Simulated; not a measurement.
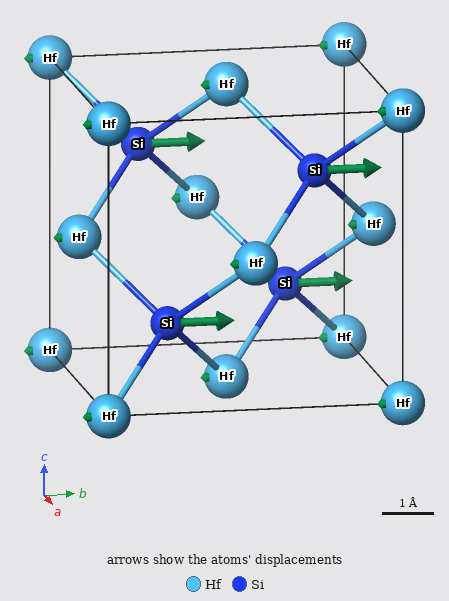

The lowest optical mode of solid HfSi (a generated structure) at a fixed volume, space group F-43m (No. 216), at the zone centre. The green arrows are the displacements of the atoms (eigenvector over the root of the mass), of arbitrary overall length and sign. A ball-and-stick model of the conventional cell (4 times the calculation's cell), seen slightly off an axis. Lengths and directions refer to the drawn axes.

The calculation used DFT LDA, scalar-relativistic, plane waves, PAW. Set-up: plane-wave cutoff 420 eV; k-point mesh 10 × 10 × 10; occupations fermi dirac; smearing width 0.15 eV; no spin polarisation.

The frequencies depend somewhat on the k-mesh and the smearing.

> Is the structure stable against all modes at this point?

Yes: this softest mode has a real frequency, and so have all others here. That speaks for this wave vector alone: the rest of the zone isn't judged here. This is the T₂ mode (triply degenerate; one member of the set is drawn) at 315 cm⁻¹, the only optical level, infrared- and Raman-active by symmetry. The Si sublattice moves against the Hf sublattice, along b; the kinetic energy is shared as Si 86 %, Hf 14 %. In this calculation the crystal has no gap, so free carriers would screen its infrared response.

Run time: the LDA phonon run behind this needed 21 s (wall time) on 4 threads of Intel Xeon at 2.5 GHz (Skylake/Cascade Lake), with a peak memory of 0.64 GiB. The command was `dft run input.yaml --threads 4 --pin off --max-ram 12288MiB --backend cpu --events-out ev --progress --plain --runs-dir out`. The host was shared, so the time is rough. The program was a development build.
